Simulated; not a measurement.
**AlAs: density, localisation and related maps**

```
Al As
1.0
     5.65300    0.00000    0.00000
     0.00000    0.00000   -5.65300
     0.00000    5.65300    0.00000
Al As
4 4
Cartesian
  2.8265 0.0000 -2.8265
  0.0000 2.8265 -2.8265
  0.0000 0.0000 0.0000
  2.8265 2.8265 0.0000
  1.4132 1.4132 -4.2397
  4.2397 4.2397 -4.2397
  4.2397 1.4132 -1.4132
  1.4132 4.2397 -1.4132
```

Space group F-43m; a generated structure, not necessarily the stable one.

Level of theory: DFT HSE06, scalar-relativistic, plane waves, PAW.

Core electrons are frozen (PAW), and the valence fields are smoothed inside the atomic spheres.

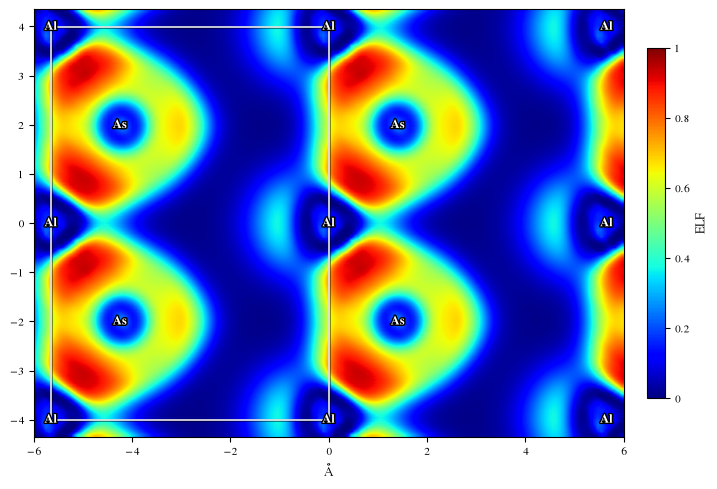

Figure 1. Electron localisation function on the (011) plane of the conventional cell.

Question: Interpret the plot.

Answer:
- Atoms in the plane: Al and As.
- Al–As (2.45 Å): the ELF peaks at about 0.95 between the atoms: localised, covalent bonding.

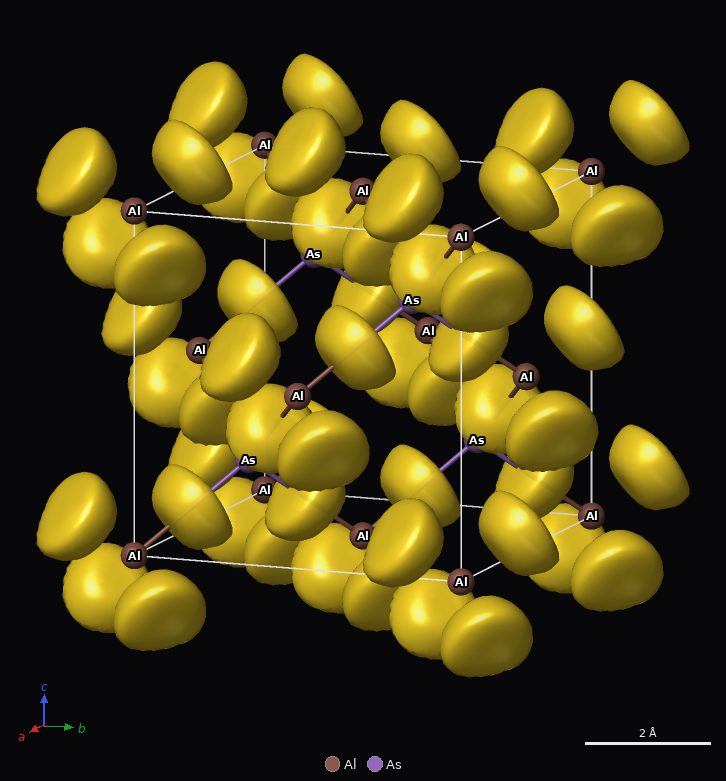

Figure 2. Isosurface of the electron localisation function at 0.75 (yellow), seen slightly off an axis. Only the valence region is drawn (cores and ρ < 0.01 e/Å³ removed). Sticks mark near contacts.

Question: Where are the electrons localised?

Answer: The surface consists of 16 regions between bonded Al–As atoms (shared pairs), counted in one cell of 8 atoms. Any copies at cell faces, edges or corners count once.

Question: Does the calculation make it a metal, or give it a gap?

Answer: It is gapped, with a Kohn–Sham gap of 2.1 eV on the k-point mesh, an upper bound to the gap of this method.

Cost: the HSE06 single point behind this (2 atoms in its input) took 5.7 s (wall time) on 4 threads of Intel Xeon 6975P-C (Granite Rapids), with a peak memory of 1.3 GiB. Command: `dft run input.yaml --threads 4 --pin off --max-ram 11264MiB --backend cpu --events-out ev --progress --plain --runs-dir out`. The host was shared, so the time is rough. The program was a development build.
